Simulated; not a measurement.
Here is a crystal structure:

```cif
data_structure
_symmetry_space_group_name_H-M 'P 1'
_symmetry_Int_Tables_number 1
_cell_length_a 7.4601
_cell_length_b 7.4601
_cell_length_c 7.4601
_cell_angle_alpha 90.000
_cell_angle_beta 90.000
_cell_angle_gamma 90.000
_cell_volume 415.18
loop_
_atom_site_label
_atom_site_type_symbol
_atom_site_fract_x
_atom_site_fract_y
_atom_site_fract_z
_atom_site_occupancy
Si1 Si 0.25000 0.75000 0.75000 1
Si2 Si 0.00000 0.00000 0.00000 1
O1 O 0.12500 0.87500 0.87500 1
O2 O 0.12500 0.62500 0.62500 1
O3 O 0.37500 0.87500 0.62500 1
O4 O 0.37500 0.62500 0.87500 1
Si3 Si 0.25000 0.25000 0.25000 1
Si4 Si 0.00000 0.50000 0.50000 1
O5 O 0.12500 0.37500 0.37500 1
O6 O 0.12500 0.12500 0.12500 1
O7 O 0.37500 0.37500 0.12500 1
O8 O 0.37500 0.12500 0.37500 1
Si5 Si 0.75000 0.75000 0.25000 1
Si6 Si 0.50000 0.00000 0.50000 1
O9 O 0.62500 0.87500 0.37500 1
O10 O 0.62500 0.62500 0.12500 1
O11 O 0.87500 0.87500 0.12500 1
O12 O 0.87500 0.62500 0.37500 1
Si7 Si 0.75000 0.25000 0.75000 1
Si8 Si 0.50000 0.50000 0.00000 1
O13 O 0.62500 0.37500 0.87500 1
O14 O 0.62500 0.12500 0.62500 1
O15 O 0.87500 0.37500 0.62500 1
O16 O 0.87500 0.12500 0.87500 1
```

**Describe what this structure looks like.**

The compound is SiO2. Its lattice is face-centred cubic, its space group Fd-3m (No. 227). One cell contains 8 Si, 16 O, 24 atoms in all. The polyhedra are SiO4 tetrahedra; they share corners. Si is linked to four O in a tetrahedral arrangement at 1.62 Å. The O atoms are each bonded to two Si in a linear arrangement at 1.62 Å. The bonds build a three-dimensional framework.

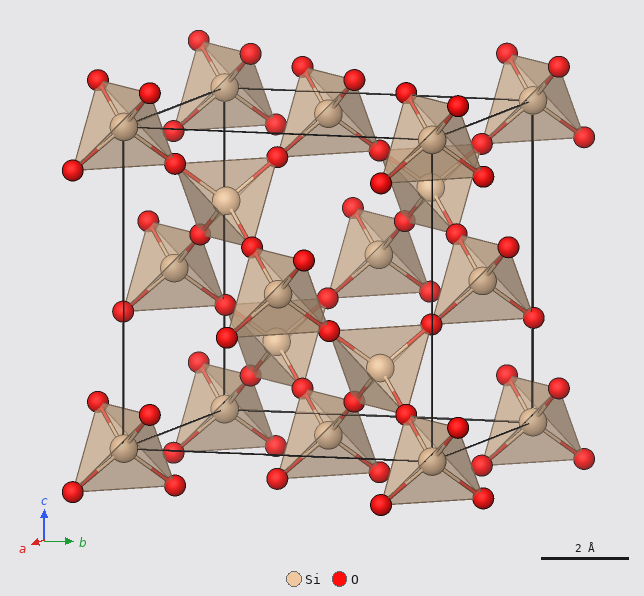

Shown here is a polyhedral view of the crystal, taken slightly off an axis. The box is the conventional unit cell; atoms on or close to its faces, edges and corners are drawn wherever they repeat. Some atoms of the next cells are drawn as well. Colours: silicon light orange, oxygen red.

Starting structure: a structure based on an entry of the Crystallography Open Database. The final geometry of a relaxation with DFT PBE, scalar-relativistic, plane waves, PAW is shown.

The PBE cell relaxation behind this (6 atoms in its input) took 5 s of wall time on one thread of Intel Xeon Platinum 8488C (Sapphire Rapids), with a peak memory of 0.39 GiB. Command: `dft run input.yaml --threads 1 --pin off --max-ram 2560MiB --backend cpu --events-out ev --progress --plain --runs-dir out`. The host was shared, and the program was a development build.
